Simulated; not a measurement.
# Run report: BAs, geometry relaxation

The run: geometry relaxation of BAs (8 atoms in the cell). Method and program: DFT PBE, scalar-relativistic, plane waves, PAW, no spin polarisation.

The structure was made by a generator, so it may or may not be a known phase.

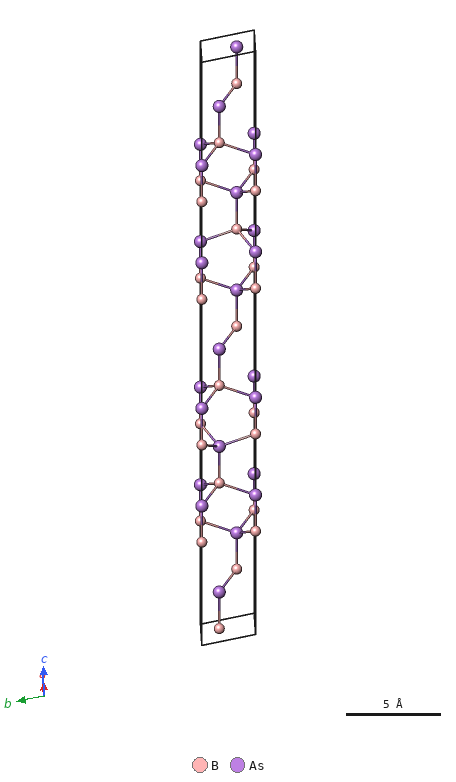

Figure 1. The input geometry (ball-and-stick view of the cell 3 times as large as that of the calculation, set on its symmetry axes, seen at an oblique angle). Near neighbours in the crystal (not all of them lie inside the picture): B has 4 As at 2.06 to 2.08 Å; As has 4 B at 2.06 to 2.08 Å.

Summary

- outcome: converged
- space group (tolerance 0.01 Å): R3m (160)
- electrons treated: 72
- free energy: −20048.3515 eV
- Fermi energy: 12.031 eV
- gap on the k-point mesh: 1.21 eV
- pressure: 4.28 GPa
- final volume: 107.78 Å³
- largest force (length of the vector) at the end: 0.005 eV/Å
- final cell: a = 11.212 Å, b = 11.212 Å, c = 11.212 Å, α = 17.22°, β = 17.22°, γ = 17.22°
- hardware: 1 thread of Arm Neoverse V1, 24 GiB of memory available, shared host
- wall time: 5.1 min
- peak memory: 0.84 GiB

Input file
```yaml
crystal:
  lattice:
    - [1.6787669725, 0.9692365635, 11.0394698778]
    - [-1.6787669725, 0.9692365635, 11.0394698778]
    - [0.0, -1.9384731269, 11.0394698778]
  atoms:
    - { symbol: B, position: [0.1770614572, 0.1770614572, 0.1770614572] }
    - { symbol: B, position: [0.7608063609, 0.7608063609, 0.7608063609] }
    - { symbol: B, position: [0.3438198377, 0.3438198377, 0.3438198377] }
    - { symbol: B, position: [0.5934107522, 0.5934107522, 0.5934107522] }
    - { symbol: As, position: [0.406537962, 0.406537962, 0.406537962] }
    - { symbol: As, position: [0.6561850912, 0.6561850912, 0.6561850912] }
    - { symbol: As, position: [0.2392366011, 0.2392366011, 0.2392366011] }
    - { symbol: As, position: [0.8229419376, 0.8229419376, 0.8229419376] }
basis:
  ecutwfc: 420
kpoints:
  mp_grid: { grid: [12, 12, 12] }
hamiltonian:
  xc: pbe
scf:
  occupations: { method: gaussian, width: 0.02 }
output:
  forces: true
  stress: true
  eigenvalues: true
  write_density: true
  write_potential: true
  elf: true
  volumetric_format: npy
relax:
  adjacent_minimum: "off"
  f_tol: 0.01
  max_steps: 30
  cell: { stress_tol: 0.1, fix: [volume] }
```

Launch command:
```bash
dft run input.yaml --threads 1 --pin off --max-ram 2560MiB --backend cpu --events-out ev --progress --plain --runs-dir out
```

The program's output
```
basis.fft_grid_basis auto: the FFT boxes are laid along the combinations [[1, -1, 0], [0, 1, 0], [0, -1, 1]] of the cell's own vectors, 3.358, 11.208 and 3.358 Å long. The dense box has 24×75×24 points. Along the cell's own vectors, as sized, it would have 75×75×75, 9.77 times as many. Of the 6 symmetry operations that the crystal satisfies within crystal.symmetry.tolerance (time reversal apart; of a slab, those that keep its plane) the dense box along the cell's own vectors carries 6, and the one as laid loses 4 of those. basis.fft_grid_basis: typed keeps the cell's own vectors: state it where this run's energies or levels are differenced outside the engine with another run's, or held beside a run that keeps those vectors. Those combinations have planes normal to reciprocal vector 3, as the cell's own vectors have. Each planar average written beside output.write_density, output.write_potential has a row for each plane of the box: 24. The volumetric files lie along those combinations, not along the cell's own vectors: a cube or XSF file states them, and fields.json those of NumPy files.
Engine: dft, aarch64-unknown-linux-gnu
Pseudopotentials: kind: paw
Pseudopotential: B, paw, valence charge 3, recommended cutoff 420 eV (normal), B.paw
Pseudopotential: As, paw, valence charge 15, recommended cutoff 420 eV (normal), As.paw
Functional definition: PBE
  parameter kappa = 0.804
  parameter beta = 0.06672455060314922
  exchange = pbe_x(kappa = kappa, mu = beta*pi^2/3)
  correlation = pbe_c(beta = beta)
Crystal: 8 atoms, lattice volume = 107.775 Å³
Basis set: ecut = 420 eV, 2137 PW (Γ), FFT grids on a1−a2, a2, −a2+a3, exchange–correlation on 48×150×48 points (8 copies of the dense FFT grid, shifted against one another)
Bands: 44, of which v1, the nominal top of the filled ones, is band 36 counted from 1 (35 counted from 0)
Symmetry: 6 space group operations
Space group: R3m (ITA 160), of the structure as read, at distance tolerance 4.8e-5 Å
k-points: 189 of 1728 (time reversal used)
Non-local potential: B, projectors of the file, l = 0: 2, l = 1: 2, l = 2: 1
Non-local potential: As, projectors of the file, l = 0: 2, l = 1: 2, l = 2: 3, l = 3: 1
PAW form: soft (Blöchl's): semilocal exchange-correlation on the pseudo side does not see the compensation charge
PAW one-centre angular grid: B, 110 points (default); XC on 64 Gauss nodes
PAW one-centre angular grid: As, 590 points (default); XC on 64 Gauss nodes
Initial density: superposition of atomic densities (neutral atoms: chi_scale 0, normalization atom), corrected by the library's trained network
Initial wavefunctions: pseudopotential atomic-orbital guess
Functional: x = pbe(κ = 0.804, μ = 0.2195149727645171), c = pbe(β = 0.06672455060314922)
SCF iter   1: F=—  HF=-20048.351675 eV  |F-HF|=—  |Δ(HF+E_count)|=         —  Δρ=1.45e-3  dr2=2.82e-3  ethr=1.77e-3  ⟨swp⟩=6.4  Hψ=32637  notcnv=0  defer=3
preconditioner: auto → Resta (q_TF=auto, 2.551 Å⁻¹)  ε∞=4.7  [insulator: Δε(μ)=1.208 eV  Ē_g=10.583 eV  σ=0.020 eV  W_gap=1.00  n_scr=38 (ndim 8)  ℏωp=20.2 eV  f_vac=0.002  D(μ)=0.00/eV (n_scr^D=0)  ε∞_Penn≈4.7]
SCF iter   2: F=—  HF=-20048.351188 eV  |F-HF|=—  |Δ(HF+E_count)|=   4.87e-4  Δρ=8.00e-4  dr2=5.82e-4  ethr=3.91e-6  ⟨swp⟩=1.7  Hψ=10441  notcnv=0  defer=350
SCF iter   3: F=—  HF=-20048.351463 eV  |F-HF|=—  |Δ(HF+E_count)|=   2.76e-4  Δρ=2.27e-4  dr2=5.79e-5  ethr=8.08e-7  ⟨swp⟩=2.0  Hψ=14601  notcnv=0  defer=350
SCF iter   4: F=—  HF=-20048.351459 eV  |F-HF|=—  |Δ(HF+E_count)|=   4.94e-6  Δρ=9.89e-5  dr2=1.20e-5  ethr=8.04e-8  ⟨swp⟩=2.0  Hψ=14609  notcnv=0  defer=350
SCF iter   5: F=—  HF=-20048.351469 eV  |F-HF|=—  |Δ(HF+E_count)|=   1.08e-5  Δρ=3.43e-5  dr2=1.42e-6  ethr=1.67e-8  ⟨swp⟩=2.0  Hψ=10593  notcnv=0  defer=350
SCF iter   6: F=-20048.351471 eV  HF=-20048.351471 eV  |F-HF|=5.09e-8  |Δ(HF+E_count)|=   1.67e-6  Δρ=7.32e-6  dr2=5.91e-8  ethr=1.39e-10  ⟨swp⟩=10.3  Hψ=53335  notcnv=0
SCF 1 converged in 6 iterations: F = -20048.351471 eV  dr2 = 5.91e-8
  greatest PAW one-centre occupation: 0.999 electrons in one spin orbital (limit 2), on the As atom at site 5 (counted from 0), in its partial waves of l = 2
relax step   1: F+E_penalty+E_count = -20048.35147106 eV  Δ(F+E_penalty+E_count) = +0.000e0 eV  max|allowed force component| = 1.557e-2 eV/Å  Δτ_max = 0.0000 Å  P = +4.280 GPa  Ω = 107.775 Å³  fix = [volume]  reactions: volume +4.280 GPa  (6 SCF iters, dr2 threshold 1.00e-7 eV, accepted)
Initial density: handed on by an earlier stage of this run
Initial wavefunctions: those handed on with the density
iter 1 solved again at ethr=3.87e-9 eV; its pass at ethr=3.10e-3 eV (dr2=2.79e-6 eV) is discarded
SCF iter   1: F=—  HF=-20048.351480 eV  |F-HF|=—  |Δ(HF+E_count)|=         —  Δρ=5.33e-5  dr2=3.13e-6  ethr=3.87e-9  ⟨swp⟩=2.7  Hψ=37712  notcnv=0
preconditioner: auto → Resta (q_TF=auto, 2.551 Å⁻¹)  ε∞=4.7  [insulator: Δε(μ)=1.207 eV  Ē_g=10.583 eV  σ=0.020 eV  W_gap=1.00  n_scr=38 (ndim 8)  ℏωp=20.2 eV  f_vac=0.004  D(μ)=0.00/eV (n_scr^D=0)  ε∞_Penn≈4.7]
SCF iter   2: F=—  HF=-20048.351475 eV  |F-HF|=—  |Δ(HF+E_count)|=   5.11e-6  Δρ=2.92e-5  dr2=6.68e-7  ethr=3.87e-9  ⟨swp⟩=2.0  Hψ=9099  notcnv=0
SCF iter   3: F=—  HF=-20048.351475 eV  |F-HF|=—  |Δ(HF+E_count)|=   4.22e-8  Δρ=6.94e-6  dr2=5.61e-8  ethr=9.28e-10  ⟨swp⟩=2.0  Hψ=10419  notcnv=0
SCF iter   4: F=-20048.351475 eV  HF=-20048.351475 eV  |F-HF|=1.14e-9  |Δ(HF+E_count)|=  5.60e-10  Δρ=1.50e-6  dr2=2.81e-9  ethr=2.11e-11  ⟨swp⟩=7.8  Hψ=46998  notcnv=0
SCF 2 converged in 4 iterations: F = -20048.351475 eV  dr2 = 2.81e-9
relax step   2: F+E_penalty+E_count = -20048.35147472 eV  Δ(F+E_penalty+E_count) = -3.668e-6 eV  max|allowed force component| = 4.735e-3 eV/Å  Δτ_max = 0.0006 Å  P = +4.278 GPa  Ω = 107.775 Å³  energy of the carried Pulay correction = +6.879e-17 eV  fix = [volume]  reactions: volume +4.278 GPa  (4 SCF iters, dr2 threshold 1.52e-8 eV, accepted)
Initial wavefunctions: pseudopotential atomic-orbital guess (no wavefunctions were taken with the density)
iter 1 solved again at ethr=6.19e-8 eV; its pass at ethr=3.10e-3 eV (dr2=4.45e-5 eV) is discarded
SCF iter   1: F=—  HF=-20048.351477 eV  |F-HF|=—  |Δ(HF+E_count)|=         —  Δρ=1.72e-6  dr2=2.96e-9  ethr=6.19e-8  ⟨swp⟩=3.5  Hψ=50766  notcnv=0
eigensolver tolerance schedule: the retry pair's looser diagonalisation over-reported the residual by 15046.90 of it (diagonalisation noise at 0.43 of the residual, at the tolerance the schedule requests for it); recorded, not acted on — ethr = c·dr2/N_el stays at c = 1.0e-1
SCF iter   2: F=—  HF=-20048.351473 eV  |F-HF|=—  |Δ(HF+E_count)|=   4.37e-6  Δρ=1.05e-6  dr2=1.20e-9  ethr=4.11e-12  ⟨swp⟩=3.0  Hψ=17051  notcnv=0
SCF iter   3: F=—  HF=-20048.351473 eV  |F-HF|=—  |Δ(HF+E_count)|=  6.84e-10  Δρ=6.35e-7  dr2=4.76e-10  ethr=1.67e-12  ⟨swp⟩=1.2  Hψ=8383  notcnv=0
SCF iter   4: F=-20048.351473 eV  HF=-20048.351473 eV  |F-HF|=0.00e0  |Δ(HF+E_count)|=  5.02e-10  Δρ=9.39e-8  dr2=8.93e-12  ethr=1.00e-12  ⟨swp⟩=6.7  Hψ=37036  notcnv=0
SCF 3 converged in 4 iterations: F = -20048.351473 eV  dr2 = 8.93e-12
relax step   3: F+E_penalty+E_count = -20048.35147306 eV  Δ(F+E_penalty+E_count) = +1.669e-6 eV  max|allowed force component| = 4.743e-3 eV/Å  Δτ_max = 0.0000 Å  P = +4.278 GPa  Ω = 107.775 Å³  fix = [volume]  reactions: volume +4.278 GPa  stress off target by 7.58e-2 GPa on what of the cell is left free  SCF on the basis re-selected at this cell (its energy is not comparable with the rows above)  (4 SCF iters)
```

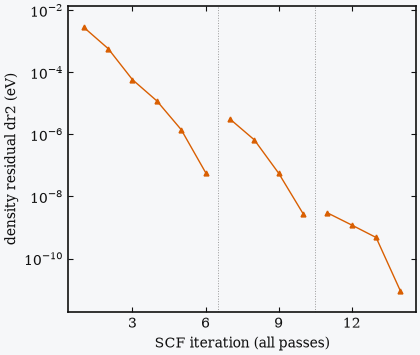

Figure 2. Convergence of the self-consistent field: density residual dr2 against the SCF iteration. The dotted lines part the SCF passes of the relaxation: geometry steps, rejected trials and re-solves on a re-selected basis. The passes take 6, 4 and 4 iterations.

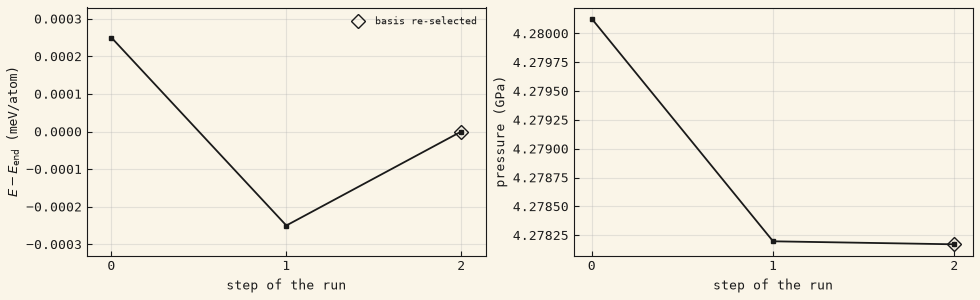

Figure 3. Progress of the relaxation, step by step (the first geometry is step 0 here and step 1 in the log). Over 1 geometry step the energy falls by next to nothing (0.0 meV per atom). The largest force component goes from 0.016 to 0.0047 eV/Å. The pressure goes from 4.28 to 4.28 GPa. The atoms keep their places relative to the cell (all moves are under 0.005 Å). The space group stays R3m (No. 160). A last SCF at the same geometry on a re-selected plane-wave basis shifts the energy by +0.0 meV per atom. (Atoms are counted from 1 in the order of the input.)

```
basis re-selected at this cell: Δ(F+E_penalty+E_count) = +1.669e-6 eV, ΔP = -0.000 GPa vs the last step (what re-selecting the basis moved, of the pressure what is left beyond the Pulay correction that the steps carried, after the strain that the cell walked since its last selection, with what the two solves' SCF thresholds leave and, on support functions, any second-order correction that the steps lacked; it is no measure of the basis error at this ecutwfc). This SCF's stress stands 7.58e-2 GPa from its target on what of the cell is left free (relax.cell.stress_tol is 1.00e-1 GPa) and its largest allowed force component is 4.74e-3 eV/Å (relax.f_tol is 1.00e-2 eV/Å): within both
SCF converged after 4 iterations
Free energy (F): -20048.351473 eV
Harris-Foulkes:  -20048.351473 eV  (|F-HF|=0.00e0)
Internal energy: -20048.351473 eV  (E = F + TS)
E sigma→0 (E₀):  -20048.351473 eV
Fermi energy:    12.030980 eV
--- Per-component energies (eV) ---
  E_band       = -830.425014
  E_kinetic    = 610.262928
  E_local      = -6739.906509  (includes V_loc(G=0)·N_el)
  E_nonlocal   = -2631.094465
  E_hartree    = 3747.087345
  E_xc         = -446.426172
  E_vxc        = -471.585695  (∫ρ·V_xc dr)
  E_paw        = -7661.261822  (= ΣΔE_a)
  E_vpaw       = 907.724108  (= ΣTr[D̂ρ^β])
  E_aug_tail   = 0.000028  (compensation charges beyond the density's cutoff)
  E_ewald      = -6927.012807
  E_smearing   = -0.000000  (= −TS)
  E_closure    = -0.000000  (closes the sum)
  Σ components = -20048.351473   (vs F -20048.351473, Δ=0.00e0)
--- Forces (eV/Å), atoms counted from 1 ---
  atom   1  B      0.00000000    -0.00000000    -0.00374669
  atom   2  B      0.00000000    -0.00000000    -0.00474276
  atom   3  B     -0.00000000     0.00000000     0.00011557
  atom   4  B      0.00000000     0.00000000     0.00090561
  atom   5  As     0.00000000     0.00000000     0.00042037
  atom   6  As    -0.00000000    -0.00000000    -0.00004178
  atom   7  As     0.00000000     0.00000000     0.00332056
  atom   8  As     0.00000000     0.00000000     0.00376903
  max |Σ_I F_I| component: 1.03e-7 eV/Å
--- Stress (GPa, compression-positive) ---
        4.316075       0.000000      -0.000000
        0.000000       4.316075      -0.000000
       -0.000000      -0.000000       4.202363
  P = ⅓ Tr σ = 4.2782 GPa (42.782 kbar)
--- Band table (eV; the first three rows and the last of 189) ---
  k-point 0: bands = ["-24.5430", "-24.5391", "-24.5391", "-24.5243", "-24.5229", "-24.5229", "-24.5212", "-24.5187", "-24.5187", "-24.5165", "-24.5165", "-24.5040", "-24.5036", "-24.5036", "-24.4993", "-24.4993", "-24.4966", "-24.4966", "-24.4807", "-24.4807", "-4.2080", "-3.2052", "-3.2035", "-1.3334", "2.4406", "6.2963", "6.2972", "9.4499", "9.4499", "10.2038", "10.2038", "10.2048", "10.2048", "11.2305", "11.4279", "11.4279", "13.8569", "14.4219", "14.4219", "14.4455", "14.4688", "14.7027", "15.8185", "15.8185"]
  k-point 1: bands = ["-24.5426", "-24.5391", "-24.5385", "-24.5243", "-24.5226", "-24.5225", "-24.5208", "-24.5188", "-24.5181", "-24.5165", "-24.5160", "-24.5043", "-24.5032", "-24.5029", "-24.4994", "-24.4989", "-24.4968", "-24.4964", "-24.4809", "-24.4805", "-4.1042", "-3.1572", "-3.0496", "-1.2450", "2.5309", "6.1735", "6.4874", "8.6976", "9.2272", "9.3311", "9.6835", "9.7355", "10.2708", "10.7096", "11.0433", "11.1779", "14.0953", "14.5129", "14.7666", "14.7865", "14.8799", "14.9857", "15.7381", "15.8274"]
  k-point 2: bands = ["-24.5421", "-24.5388", "-24.5368", "-24.5245", "-24.5217", "-24.5215", "-24.5203", "-24.5185", "-24.5167", "-24.5164", "-24.5145", "-24.5048", "-24.5023", "-24.5019", "-24.4994", "-24.4981", "-24.4973", "-24.4955", "-24.4815", "-24.4801", "-3.7951", "-2.9123", "-2.6963", "-0.9881", "2.7865", "6.0485", "6.5443", "7.2276", "8.0307", "8.4471", "8.7286", "9.0782", "9.2384", "9.9832", "10.5168", "10.6143", "13.7955", "14.1379", "14.9705", "15.2122", "15.5283", "15.5319", "16.3902", "16.4245"]
  k-point 188: bands = ["-24.5430", "-24.5391", "-24.5391", "-24.5243", "-24.5228", "-24.5228", "-24.5212", "-24.5188", "-24.5188", "-24.5164", "-24.5164", "-24.5040", "-24.5036", "-24.5036", "-24.4993", "-24.4993", "-24.4966", "-24.4966", "-24.4807", "-24.4807", "-3.9666", "-3.9359", "-2.1042", "-2.0881", "3.6941", "3.7281", "9.2655", "9.2786", "9.6167", "9.6167", "9.6799", "9.6799", "10.9105", "10.9105", "11.0272", "11.0272", "13.8954", "14.2164", "14.7295", "14.8011", "14.8011", "15.0724", "15.1365", "15.1365"]
--- Relaxed structure (2 steps of the walk, 2 accepted, 1 SCFs on fresh bases) ---
  F+E_penalty+E_count = -20048.35147306 eV   max|allowed force component| = 4.743e-3 eV/Å   (the final SCF, on the basis selected at the relaxed cell)
  cell:  # Å, volume = 107.7754 Å³
    - [1.6784762800607091, 0.9690687321381226, 11.043294022626602]
    - [-1.6784762800607091, 0.9690687321381226, 11.043294022626602]
    - [-5.833060085730113e-20, -1.9381374642262323, 11.043294022630993]
  atoms:
    - { symbol: B, position: [0.1770720853540939, 0.1770720853540939, 0.1770720853540939] }
    - { symbol: B, position: [0.7608136310388044, 0.7608136310388044, 0.7608136310388044] }
    - { symbol: B, position: [0.343834673850735, 0.343834673850735, 0.3438346738507351] }
    - { symbol: B, position: [0.5934296496215793, 0.5934296496215793, 0.5934296496215792] }
    - { symbol: As, position: [0.4065194683575332, 0.4065194683575332, 0.4065194683575333] }
    - { symbol: As, position: [0.6561670692457284, 0.6561670692457284, 0.6561670692457285] }
    - { symbol: As, position: [0.23922900475328618, 0.23922900475328618, 0.23922900475328618] }
    - { symbol: As, position: [0.8229344176782392, 0.8229344176782392, 0.8229344176782392] }
```

Trajectory as extended XYZ (Å, eV, eV/Å), 3 frames, from step=1 to step=3
```
8
Lattice="1.6788 0.9692 11.0395 -1.6788 0.9692 11.0395 0.0000 -1.9385 11.0395" Properties=species:S:1:pos:R:3:forces:R:3 step=1 energy=-20048.35147 pressure_GPa=4.28
B     0.0000    0.0000    5.8640    0.0000   0.0000   0.0017
B     0.0000    0.0000   25.1967    0.0000   0.0000   0.0023
B     0.0000    0.0000   11.3868    0.0000   0.0000   0.0139
B     0.0000    0.0000   19.6528    0.0000   0.0000   0.0136
As    0.0000    0.0000   13.4639    0.0000   0.0000  -0.0117
As    0.0000    0.0000   21.7318    0.0000   0.0000  -0.0156
As    0.0000    0.0000    7.9231    0.0000   0.0000  -0.0043
As    0.0000    0.0000   27.2545    0.0000   0.0000   0.0001
8
Lattice="1.6785 0.9691 11.0433 -1.6785 0.9691 11.0433 0.0000 -1.9381 11.0433" Properties=species:S:1:pos:R:3:forces:R:3 step=2 energy=-20048.35147 pressure_GPa=4.28
B     0.0000    0.0000    5.8664    0.0000   0.0000  -0.0037
B     0.0000    0.0000   25.2057    0.0000   0.0000  -0.0047
B     0.0000    0.0000   11.3912    0.0000   0.0000   0.0001
B     0.0000    0.0000   19.6603    0.0000   0.0000   0.0009
As    0.0000    0.0000   13.4679    0.0000   0.0000   0.0004
As    0.0000    0.0000   21.7387    0.0000   0.0000   0.0000
As    0.0000    0.0000    7.9256    0.0000   0.0000   0.0033
As    0.0000    0.0000   27.2637    0.0000   0.0000   0.0038
8
Lattice="1.6785 0.9691 11.0433 -1.6785 0.9691 11.0433 0.0000 -1.9381 11.0433" Properties=species:S:1:pos:R:3:forces:R:3 step=3 energy=-20048.35147 pressure_GPa=4.28
B     0.0000    0.0000    5.8664    0.0000   0.0000  -0.0037
B     0.0000    0.0000   25.2057    0.0000   0.0000  -0.0047
B     0.0000    0.0000   11.3912    0.0000   0.0000   0.0001
B     0.0000    0.0000   19.6603    0.0000   0.0000   0.0009
As    0.0000    0.0000   13.4679    0.0000   0.0000   0.0004
As    0.0000    0.0000   21.7387    0.0000   0.0000   0.0000
As    0.0000    0.0000    7.9256    0.0000   0.0000   0.0033
As    0.0000    0.0000   27.2637    0.0000   0.0000   0.0038
```

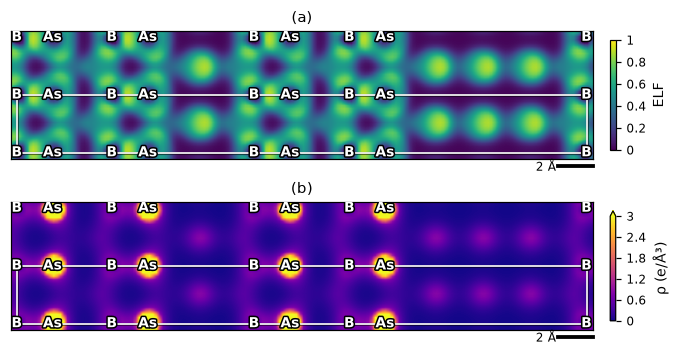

Figure 4. (a) electron localisation function; (b) valence charge density (pseudo) on the (11̄0) plane of the conventional cell. The section cuts through B and As sites. B–As (2.06 Å): ρ is about 0.8 e/Å³ halfway; the ELF peaks at about 0.90 between the atoms, which marks a covalent bond. Away from the nuclei the density in this plane falls to 0.03 e/Å³ at its lowest. The plotted fields are those of the smooth pseudo-waves, so they aren't physical inside the PAW spheres.

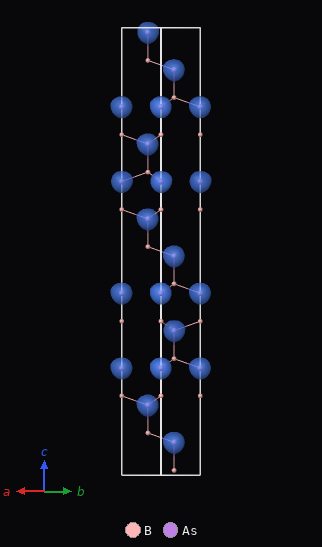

Figure 5. Isosurface of the valence pseudo-density at 1 e/Å³ (blue), seen along [110]. Sticks mark near contacts. The outline is the cell set on symmetry axes. At this value the density breaks into separate islands; it holds about 60 % of the electrons treated as valence. It is pinched off along the B–As (2.06 Å) contacts. On the grid the lowest density along these lines, outside the cores, is 0.77 e/Å³ (B–As, 2.06 Å).
